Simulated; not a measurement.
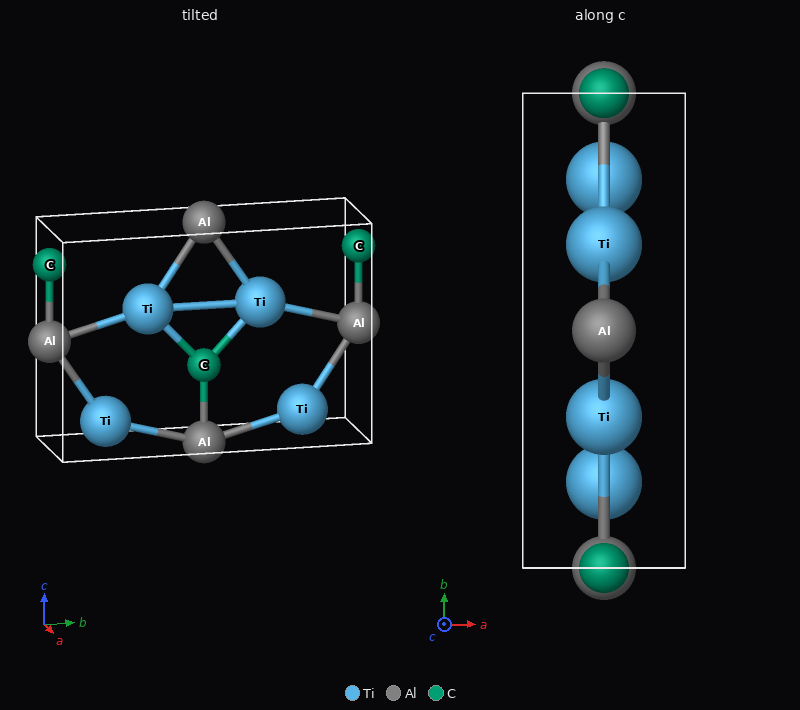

An orthographic ball-and-stick view of the structure, slightly off an axis and along the c axis. The lines enclose the conventional unit cell; boundary atoms appear with their images. Cell: a = 2.72 Å, b = 7.93 Å, c = 5.63 Å, α = 90.00°, β = 90.00°, γ = 90.00°.

Origin of the cell: a random cell made by a generator, so it need not be a real form of the compound. Earlier steps of the study, as a rule a relaxation of our own, may have changed the cell and positions, so they can lie some per cent off the listed ones. It went into a calculation with the program.

### What is this?

The formula is Ti₂AlC. Space group Amm2 (No. 38), lattice base-centred orthorhombic. It has 8 atoms to the cell (4 Ti, 2 Al, 2 C). By contacts within bonding range, the coordination numbers are Ti 6, Al 5 and C 3. Not all metal-metal contacts are counted.

Theory: DFT PBE, scalar-relativistic, plane waves, PAW. Numerical settings: a 420 eV plane-wave basis, k-points about 0.14 Å⁻¹ apart, Gaussian smearing of 0.1 eV, no spin polarisation.

### Does it come out as a metal, or with a gap?

A metal: bands cross the Fermi level.

### What charge does Bader's analysis assign to each element?

Ti +0.77 e; Al +0.13 e; C -1.66 e.

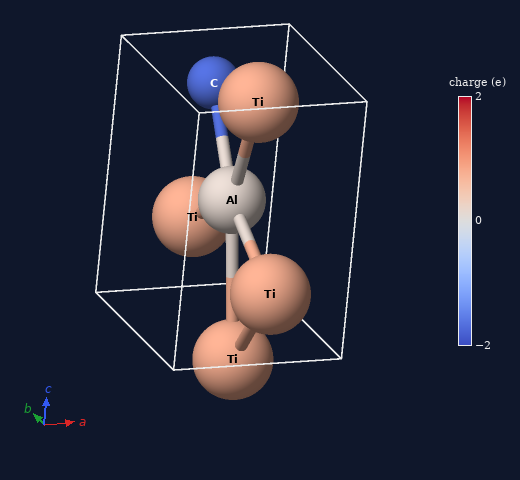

The atoms coloured by those charges. The run's cell of 4 atoms is drawn, so axes and origin can differ from the first picture.

### Does this geometry sit at a stationary point of the energy?

Yes. All forces vanish to within 0.01 eV/Å. The pressure is 0.0 GPa, close to zero.

Timing: the PBE single point behind this (4 atoms in its input) needed 4.4 min (wall time) on one thread of Intel Xeon at 2.5 GHz (Skylake/Cascade Lake), with a peak memory of 0.75 GiB. The command was `dft run input.yaml --threads 1 --pin off --max-ram 2560MiB --backend cpu --events-out ev --progress --plain --runs-dir out`. The host was shared, and the program was a development build.
